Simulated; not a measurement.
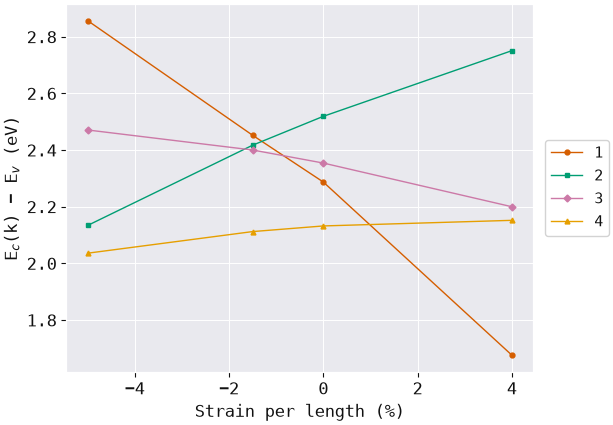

Lowest conduction level at each named k point, counted from the valence-band top at Γ. The names follow the standardised cell of this lattice; in reduced coordinates of the cell that was run, M is (0.5, 0, 0), L is (0.5, 0, 0.5) and K is (0.333, 0.333, 0). The curves are numbered.

System: wurtzite AlAs, space group P6_3mc, 4 atoms in the cell, relaxed with r2SCAN; unstrained, a = 4.007 Å, c = 6.584 Å (hexagonal axes). All lengths are scaled by the strain listed, and the atoms are relaxed again with r2SCAN. Points keep the names and reduced coordinates of the unstrained primitive cell. Method: r2SCAN, built-in PAW set, no spin polarisation, no spin-orbit coupling, 12×12×4 k mesh, 500 eV cutoff, fixed occupations.

> Which curve belongs to which k point: K, L, M and Γ?

1 is Γ; 2 is K; 3 is L; 4 is M. M rises by 0.11 eV, Γ falls by 1.18 eV, L falls by 0.27 eV and K rises by 0.62 eV.

> Does the lowest of these conduction levels change place?

Going by straight lines between the points, the lowest is the one at M up to about +1 % and the one at Γ beyond. With the valence top at Γ, the lowest of these transitions turns from indirect to direct near +1 %.

Spin-orbit coupling is left out, which matters for As. The PAW data sets were made with another functional. LDA, GGA and most meta-GGA functionals understate gaps. The usual form of AlAs is zincblende.

Run times: 4 timed runs behind this (r2SCAN single point; inputs of 4 atoms) needed 7 to 18 s of wall time each, on 2 to 4 threads of Arm Neoverse V1 (where recorded). Some hosts were shared, and the program was a development build.
